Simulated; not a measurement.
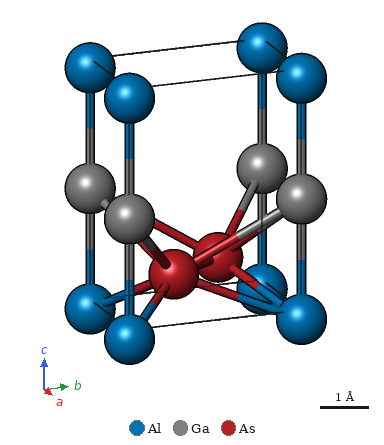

Ball-and-stick representation of a periodic structure, projected slightly off an axis. The conventional unit cell is outlined; an atom on or near a face, edge or corner is repeated at each equivalent position. Cell: a = 4.69 Å, b = 4.69 Å, c = 5.08 Å, α = 90.00°, β = 90.00°, γ = 120.00°.

The structure was taken from a random cell made by a generator, so it need not be a real form of the compound. Earlier steps of the study may have refined or changed the cell and positions. A calculation with the program used it as input.

Give a description of the structure.

Formula: AlGaAs2. The lattice is primitive hexagonal and the space group P6mm (No. 183). The cell has 4 atoms, namely 1 Al, 1 Ga, 2 As. Coordination numbers (contacts within bonding distance): Al 8, Ga 8 and As 9.

Computed with DFT PBE, scalar-relativistic, plane waves, PAW. Settings: 420 eV cutoff, k-grid 12×12×10, Gaussian smearing of 0.1 eV, no spin polarisation.

What is the electronic character?

No gap: in this calculation bands cross the Fermi level.

Give the Bader charge of each element.

Al +1.19 e; Ga -0.22 e; As -0.49 e.

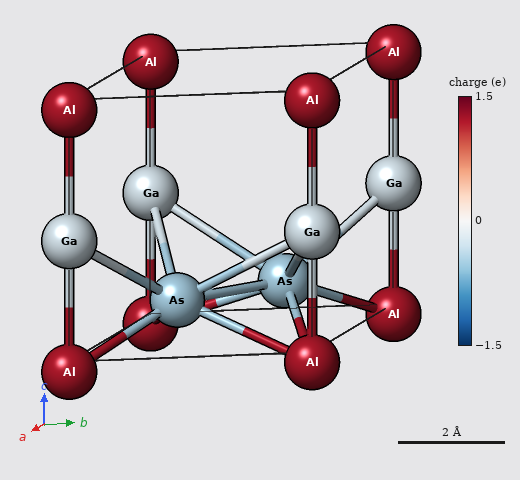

The atoms coloured by those charges. The run's cell of 4 atoms is drawn.

Are forces and stress small enough to call this relaxed?

Yes. All forces vanish to within 0.01 eV/Å. The pressure is 0.0 GPa, close to zero.

Time and hardware: the PBE single point behind this (4 atoms in its input) needed 58 s (wall time) on one thread of Intel Xeon Platinum 8559C (Emerald Rapids), with a peak memory of 0.72 GiB. Launch command: `dft run input.yaml --threads 1 --pin off --max-ram 2560MiB --backend cpu --events-out ev --progress --plain --runs-dir out`. The host was shared, and the program was a development build.
